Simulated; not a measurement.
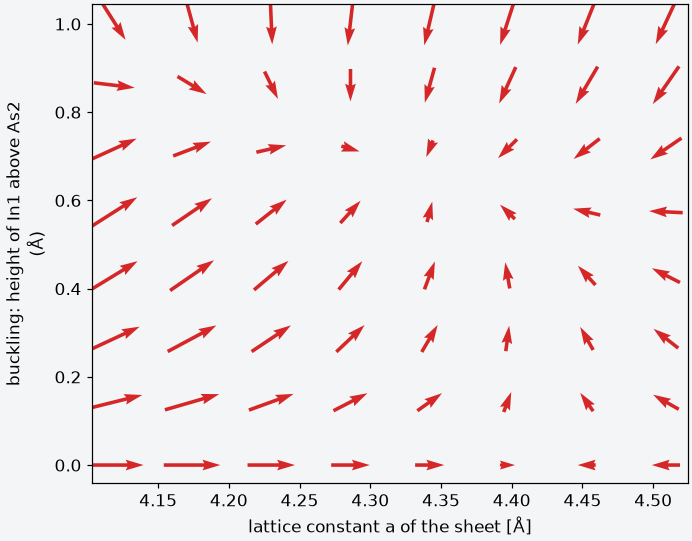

A two-dimensional sheet of InAs of the honeycomb type (2 atoms in the cell). The lattice constant and the buckling of a sheet are varied, nothing relaxed. Coordinates scanned: (1) lattice constant a of the sheet (both vectors scaled alike); (2) buckling: height of In1 above As2. The grid has 8 × 8 points. Points are written as (first, second). Level of theory: DFT PBE+D3(BJ), scalar-relativistic, plane waves, PAW. Settings: cutoff 420 eV, k-mesh 9×9×1, gaussian smearing 0.01 eV, no spin polarisation.

The picture shows arrows along the force (downhill), their lengths compressed.

### The arrows alone are given. Where is the energy lowest?

The arrows converge at about (4.336 Å, 0.669 Å) (read from the interpolated surface).

The energy map of the same scan:

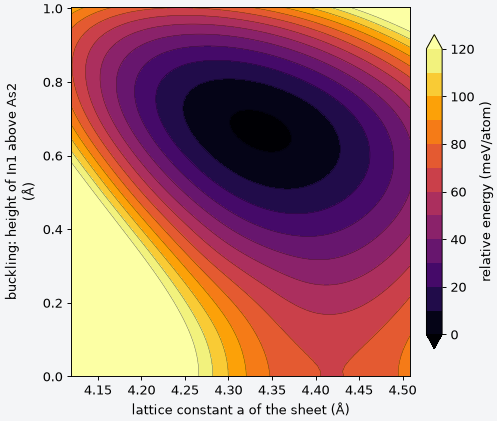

Energies are in meV/atom, from the lowest grid point; between grid points the surface is interpolated.

PAW datasets: the set soft_1.

The run behind this (2 atoms in its input) took 11 min (wall time) on one thread of Intel Xeon Platinum 8488C (Sapphire Rapids). Launch command: `dft run input.yaml --threads 1 --pin off --max-ram 3072MiB --backend cpu --events-out ev --progress --plain --runs-dir out`. The host was shared, so the time is rough. The program was a development build.
